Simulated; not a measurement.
**Run report: AlP, geometry relaxation**

- system: AlP (F-43m, 2 atoms in the cell)
- method: DFT, PBE, all-electron LAPW, scalar-relativistic, no spin polarisation

It belongs to a series of runs on one base structure; here: zincblende relaxed under pressure, LAPW.

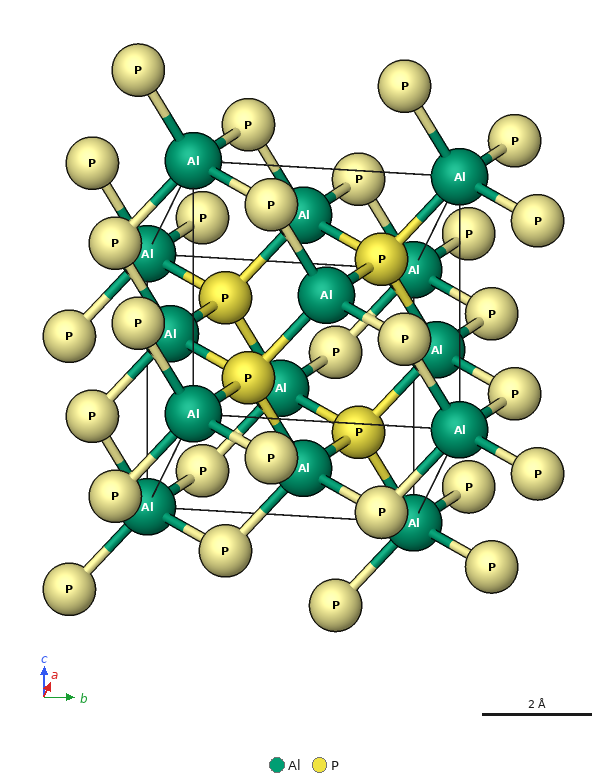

*The starting structure (ball-and-stick view of the cell 4 times as large as that of the calculation, set on its symmetry axes, seen at an oblique angle; neighbours outside the cell are drawn fainter).*

Near neighbours in the crystal (not all of them lie inside the picture): Al has 4 P at 2.17 Å; P has 4 Al at 2.17 Å.

Input
```yaml
crystal:
  lattice:
    - [0.0, 2.5001531812, 2.5001531812]
    - [2.5001531812, 0.0, 2.5001531812]
    - [2.5001531812, 2.5001531812, 0.0]
  atoms:
    - { symbol: Al, position: [0.0, 0.0, 0.0] }
    - { symbol: P, position: [0.25, 0.25, 0.25] }
kpoints:
  mp_grid: { grid: [13, 13, 13] }
scf:
  occupations: { method: fermi_dirac, width: 0.08 }
hamiltonian:
  xc: pbe
  pseudopotentials: { kind: all_electron, lapw: { basis_error: 0.0005 } }
output:
  forces: true
  stress: true
  eigenvalues: true
relax:
  f_tol: 0.005
  max_steps: 12
  cell: { p_target: 43.0, stress_tol: 0.03 }
```

Run on 1 thread of Intel Xeon (Granite Rapids), 64 GiB of memory available, shared host.

Launched with:
```bash
dft run input.yaml --threads 1 --pin off --max-ram 3584MiB --backend cpu --events-out ev --progress --plain --runs-dir out
```

What the program printed
```
The last accepted step is kept in [file] (removed where the run ends without a failure and the disk answers)
LAPW: plane waves up to 9.356 Å⁻¹, error target 5.0e-4 eV per atom; small_component_spin mean_spin; Al in spheres of 1.069 Å, 11 of its electrons in bands, Dirac shells []; P in spheres of 1.031 Å, 13 of its electrons in bands, Dirac shells [] (how accurate: hamiltonian.pseudopotentials.lapw.basis_error, Limitations)
Engine: dft, x86_64-unknown-linux-gnu
Pseudopotentials: kind: all_electron
Pseudopotential: Al, LAPW, valence charge 11, lapw/all_electron/scalar/gaussian/Al, Koelling and Harmon's equation, gaussian nucleus
Pseudopotential: P, LAPW, valence charge 13, lapw/all_electron/scalar/gaussian/P, Koelling and Harmon's equation, gaussian nucleus
Functional definition: PBE
  parameter kappa = 0.804
  parameter beta = 0.06672455060314922
  exchange = pbe_x(kappa = kappa, mu = beta*pi^2/3)
  correlation = pbe_c(beta = beta)
Crystal: 2 atoms, lattice volume = 31.256 Å³
Basis set: ecut = 333.52558680181346 eV, 411 PW (Γ), exchange–correlation at level 2
Bands: 16, of which v1, the nominal top of the filled ones, is band 12 counted from 1 (11 counted from 0)
Symmetry: 24 space group operations
Space group: F-43m (ITA 216), of the structure as read, at distance tolerance 3.1e-5 Å
k-points: 84 of 2197 (time reversal used)
Non-local potential: Al, projectors of the file, none
Non-local potential: P, projectors of the file, none
Initial density: superposition of atomic densities (chi_scale 0.1, normalization cell, long waves kept (reshape's long-wave potential 0.00 eV rms))
Initial wavefunctions: plane waves of lowest kinetic energy (no species holds an atomic orbital)
Functional: x = pbe(κ = 0.804, μ = 0.2195149727645171), c = pbe(β = 0.06672455060314922)
iter 1 solved again at ethr=6.13e-3 eV; its pass at ethr=1.00e-1 eV (dr2=1.47e0 eV) is discarded
SCF iter   1: F=—  HF=-15917.111074 eV  |F-HF|=—  |Δ(HF+E_count)|=         —  Δρ=6.01e-2  dr2=1.47e0  ethr=6.13e-3  ⟨swp⟩=2.0  Hψ=9370  notcnv=0
preconditioner: auto → none  [insulator: Δε(μ)=1.747 eV  Ē_g=11.561 eV  σ=0.080 eV  W_gap=1.00  n_scr=14 (ndim 8)  ℏωp=18.8 eV  f_vac=0.000  D(μ)=0.00/eV (n_scr^D=0)  ε∞_Penn≈3.6]
iter 2 solved again at ethr=4.26e-4 eV; its pass at ethr=6.13e-3 eV (dr2=1.02e-1 eV) is discarded
SCF iter   2: F=—  HF=-15916.678821 eV  |F-HF|=—  |Δ(HF+E_count)|=   4.32e-1  Δρ=2.01e-2  dr2=1.01e-1  ethr=4.26e-4  ⟨swp⟩=2.0  Hψ=6729  notcnv=0
SCF iter   3: F=—  HF=-15916.665409 eV  |F-HF|=—  |Δ(HF+E_count)|=         —  Δρ=6.02e-3  dr2=7.93e-3  ethr=4.23e-4  ⟨swp⟩=2.0  Hψ=3698  notcnv=0
the basis was enlarged: its passes take 564.1 KiB over the memory plan, 1 of 1 planned eigensolver slots
SCF iter   4: F=—  HF=-15916.665834 eV  |F-HF|=—  |Δ(HF+E_count)|=   4.25e-4  Δρ=6.61e-4  dr2=6.49e-5  ethr=3.30e-5  ⟨swp⟩=2.0  Hψ=3364  notcnv=0
SCF iter   5: F=—  HF=-15916.665889 eV  |F-HF|=—  |Δ(HF+E_count)|=   5.48e-5  Δρ=9.20e-5  dr2=1.38e-6  ethr=2.71e-7  ⟨swp⟩=3.0  Hψ=3588  notcnv=0
SCF iter   6: F=-15916.665890 eV  HF=-15916.665890 eV  |F-HF|=7.77e-8  |Δ(HF+E_count)|=   1.33e-6  Δρ=1.76e-5  dr2=5.49e-8  ethr=5.74e-9  ⟨swp⟩=3.0  Hψ=3651  notcnv=0
SCF 1 converged in 6 iterations: F = -15916.665890 eV  dr2 = 5.49e-8
relax step   1: F+E_penalty+E_count = -15916.66589029 eV  Δ(F+E_penalty+E_count) = +0.000e0 eV  max|allowed force component| = 1.018e-16 eV/Å  Δτ_max = 0.0000 Å  P = +42.694 GPa  Ω = 31.256 Å³  (6 SCF iters, accepted)
Crystal: 2 atoms, lattice volume = 31.212 Å³
Basis set: ecut = 333.839819552736 eV, 411 PW (Γ), exchange–correlation at level 2
Initial density: handed on by an earlier stage of this run
Initial wavefunctions: those handed on with the density
iter 1 solved again at ethr=3.13e-9 eV; its pass at ethr=1.00e-1 eV (dr2=7.50e-7 eV) is discarded
SCF iter   1: F=—  HF=-15916.654089 eV  |F-HF|=—  |Δ(HF+E_count)|=         —  Δρ=4.07e-5  dr2=6.50e-7  ethr=3.13e-9  ⟨swp⟩=4.8  Hψ=7199  notcnv=0
preconditioner: auto → none  [insulator: Δε(μ)=0.973 eV  Ē_g=11.272 eV  σ=0.080 eV  W_gap=0.99  n_scr=14 (ndim 8)  ℏωp=18.8 eV  f_vac=0.002  D(μ)=0.00/eV (n_scr^D=0)  ε∞_Penn≈3.8]
SCF iter   2: F=—  HF=-15916.654089 eV  |F-HF|=—  |Δ(HF+E_count)|=   2.46e-8  Δρ=2.09e-5  dr2=1.21e-7  ethr=2.71e-9  ⟨swp⟩=2.0  Hψ=3366  notcnv=0
iter 3 solved again at ethr=2.61e-11 eV; its pass at ethr=5.03e-10 eV (dr2=6.26e-9 eV) is discarded
SCF iter   3: F=-15916.654089 eV  HF=-15916.654089 eV  |F-HF|=7.43e-9  |Δ(HF+E_count)|=   9.57e-8  Δρ=5.53e-6  dr2=6.27e-9  ethr=2.61e-11  ⟨swp⟩=2.0  Hψ=6309  notcnv=0
SCF 2 converged in 3 iterations: F = -15916.654089 eV  dr2 = 6.27e-9
relax step   2: F+E_penalty+E_count = -15916.65408878 eV  Δ(F+E_penalty+E_count) = +1.180e-2 eV  max|allowed force component| = 3.238e-17 eV/Å  Δτ_max = 0.0000 Å  P = +43.020 GPa  Ω = 31.212 Å³  (3 SCF iters, accepted)
iter 1 solved again at ethr=2.61e-11 eV; its pass at ethr=1.00e-1 eV (dr2=6.27e-9 eV) is discarded
SCF iter   1: F=—  HF=-15916.654089 eV  |F-HF|=—  |Δ(HF+E_count)|=         —  Δρ=5.53e-6  dr2=6.28e-9  ethr=2.61e-11  ⟨swp⟩=3.4  Hψ=6174  notcnv=0
SCF iter   2: F=-15916.654089 eV  HF=-15916.654089 eV  |F-HF|=2.42e-9  |Δ(HF+E_count)|=   2.19e-9  Δρ=2.98e-6  dr2=1.74e-9  ethr=2.61e-11  ⟨swp⟩=2.7  Hψ=3437  notcnv=0
SCF 3 converged in 2 iterations: F = -15916.654089 eV  dr2 = 1.74e-9
relax step   3: F+E_penalty+E_count = -15916.65408879 eV  Δ(F+E_penalty+E_count) = -9.404e-9 eV  max|allowed force component| = 2.544e-17 eV/Å  Δτ_max = 0.0000 Å  P = +43.020 GPa  Ω = 31.212 Å³  stress off target by 1.99e-2 GPa  SCF on the basis re-selected at this cell (its energy is not comparable with the rows above)  (2 SCF iters)
```

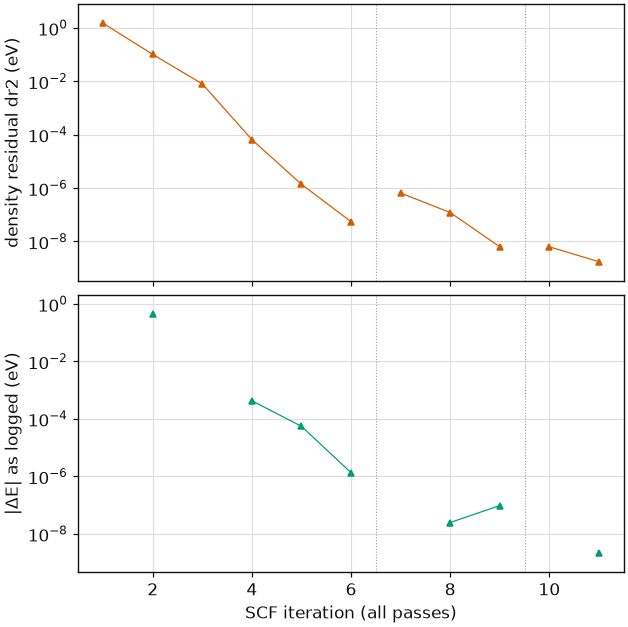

*Convergence of the self-consistent field: density residual dr2 and size of the energy change against the SCF iteration. The dotted lines part the SCF passes of the relaxation: geometry steps, rejected trials and re-solves on a re-selected basis.*

The passes take 6, 3 and 2 iterations.

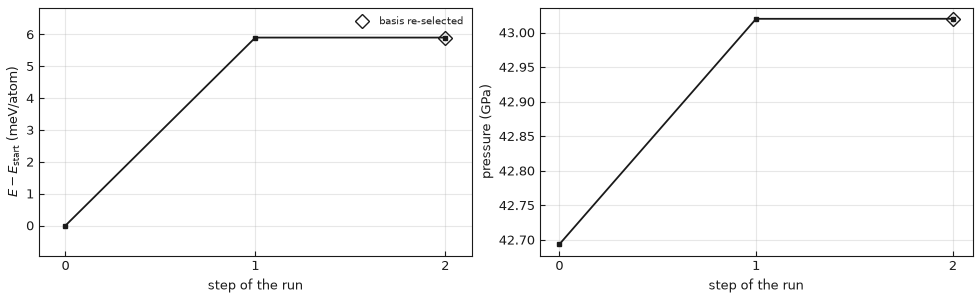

*Progress of the relaxation, step by step (the first geometry is step 0 here and step 1 in the log).*

No atom moves by more than 0.005 Å relative to the cell. Cell: a = b = c 5.000 → 4.998 Å (0.0 %). Volume −0.1 %. The space group stays F-43m (No. 216). After 1 geometry step the energy has risen by 5.9 meV per atom. All forces vanish by symmetry, so only the cell relaxes. Pressure: 42.69 GPa at the start and 43.02 GPa at the end. A last SCF at the same geometry on a re-selected plane-wave basis shifts the energy by next to nothing (0.0 meV per atom).

```
basis re-selected at this cell: Δ(F+E_penalty+E_count) = -9.404e-9 eV, ΔP = +0.000 GPa vs the last step (what re-selecting the basis moved, after the strain that the cell walked since its last selection, with what the two solves' SCF thresholds leave and, on support functions, any second-order correction that the steps lacked; it is no measure of the basis error at this ecutwfc). This SCF's stress stands 1.99e-2 GPa from its target on what of the cell is left free (relax.cell.stress_tol is 3.00e-2 GPa) and its largest allowed force component is 2.54e-17 eV/Å (relax.f_tol is 5.00e-3 eV/Å): within both
SCF converged after 2 iterations
Free energy (F): -15916.654089 eV
Harris-Foulkes:  -15916.654089 eV  (|F-HF|=2.42e-9)
Internal energy: -15916.654056 eV  (E = F + TS)
E sigma→0 (E₀):  -15916.654072 eV
Entropy (-TS):   -0.000033 eV (-0.016 meV/atom)
Fermi energy:    10.084964 eV
--- Per-component energies (eV) ---
  E_band       = -1430.664256
  E_kinetic    = 15988.025957
  E_xc         = -1144.002305
  E_electrostatic = -30760.677708  (all electrons and nuclei)
  E_smearing   = -0.000033  (= −TS)
  E_closure    = 0.000000  (closes the sum)
  E_atoms      = -15907.407187  (free atoms, spherical and without spin; not in F)
  Σ components = -15916.654089   (vs F -15916.654089, Δ=0.00e0)
  Basis errors (estimates in eV, not in F): energy 2.2e-4 per atom: plane waves 2.1e-4 (1.3e-4 summed), levels above the bands 1.5e-38, relativity 9.2e-9, radial functions 1.3e-5, core shells 1.6e-13; eigenvalues (radial functions only) 3.2e-7; not estimated: angular momenta, meshes, grids; target (lapw.basis_error) 5.0e-4; muffin-tin radii Al 1.068 Å, P 1.031 Å
--- Forces (eV/Å), atoms counted from 1 ---
  atom   1  Al    -0.00000000    -0.00000000    -0.00000000
  atom   2  P      0.00000000     0.00000000     0.00000000
  max |Σ_I F_I| component: 1.62e-17 eV/Å
--- Stress (GPa, compression-positive) ---
       43.019861       0.000000      -0.000000
        0.000000      43.019861       0.000000
       -0.000000       0.000000      43.019861
  P = ⅓ Tr σ = 43.0199 GPa (430.199 kbar)
--- Band table (eV; the first three rows and the last of 84) ---
  k-point 0: bands = ["-156.9300", "-107.3736", "-107.3736", "-107.3736", "-92.3627", "-53.8171", "-53.8171", "-53.8171", "-3.6980", "9.5523", "9.5523", "9.5523", "14.4436", "14.4436", "14.4436", "15.2119"]
  k-point 1: bands = ["-156.9300", "-107.3736", "-107.3736", "-107.3736", "-92.3627", "-53.8172", "-53.8171", "-53.8171", "-3.6109", "8.9568", "9.4754", "9.4754", "14.4365", "14.5985", "14.5985", "15.6839"]
  k-point 2: bands = ["-156.9300", "-107.3736", "-107.3736", "-107.3736", "-92.3627", "-53.8175", "-53.8172", "-53.8172", "-3.3531", "7.6516", "9.2855", "9.2855", "14.2172", "14.9271", "14.9271", "16.8611"]
  k-point 83: bands = ["-156.9300", "-107.3736", "-107.3736", "-107.3736", "-92.3626", "-53.8184", "-53.8181", "-53.8178", "-0.2534", "3.8652", "5.2123", "5.9558", "13.7671", "15.5818", "16.4079", "17.5130"]
--- Relaxed structure (2 steps of the walk, 2 accepted, 1 SCFs on fresh bases) ---
  F+E_penalty+E_count = -15916.65408879 eV   max|allowed force component| = 2.544e-17 eV/Å   (the final SCF, on the basis selected at the relaxed cell)
  cell:  # Å, volume = 31.2116 Å³
    - [-3.6941447238493025e-34, 2.4989762470462615, 2.4989762470462615]
    - [2.4989762470462615, 1.4075965240874066e-33, 2.4989762470462615]
    - [2.4989762470462615, 2.4989762470462615, 1.5859345452387524e-33]
  atoms:
    - { symbol: Al, position: [-2.5035555286473483e-34, 2.3751680656397923e-34, 2.760330454662461e-34] }
    - { symbol: P, position: [0.25, 0.25, 0.25] }
```

Trajectory as extended XYZ (Å, eV, eV/Å), 3 frames, from step=1 to step=3
```
2
Lattice="0.0000 2.5002 2.5002 2.5002 0.0000 2.5002 2.5002 2.5002 0.0000" Properties=species:S:1:pos:R:3:forces:R:3 step=1 energy=-15916.66589 pressure_GPa=42.69
Al    0.0000    0.0000    0.0000    0.0000   0.0000   0.0000
P     1.2501    1.2501    1.2501    0.0000   0.0000   0.0000
2
Lattice="0.0000 2.4990 2.4990 2.4990 0.0000 2.4990 2.4990 2.4990 0.0000" Properties=species:S:1:pos:R:3:forces:R:3 step=2 energy=-15916.65409 pressure_GPa=43.02
Al    0.0000    0.0000    0.0000    0.0000   0.0000   0.0000
P     1.2495    1.2495    1.2495    0.0000   0.0000   0.0000
2
Lattice="0.0000 2.4990 2.4990 2.4990 0.0000 2.4990 2.4990 2.4990 0.0000" Properties=species:S:1:pos:R:3:forces:R:3 step=3 energy=-15916.65409 pressure_GPa=43.02
Al    0.0000    0.0000    0.0000    0.0000   0.0000   0.0000
P     1.2495    1.2495    1.2495    0.0000   0.0000   0.0000
```

Key numbers

```tsv
quantity	value
outcome	converged
space group (tolerance 0.01 Å)	F-43m (216)
electrons in bands (core shells apart)	24
free energy	−15916.6541 eV
Fermi energy	10.085 eV
pressure	43.02 GPa
final volume	31.21 Å³
largest force (length of the vector) at the end	under 0.001 eV/Å
final cell	a = 3.534 Å, b = 3.534 Å, c = 3.534 Å, α = 60.00°, β = 60.00°, γ = 60.00°
wall time	20 s
peak memory	0.38 GiB
```

Notes

The cell was relaxed to the target pressure of the input; what is minimised is then the enthalpy E + pV.
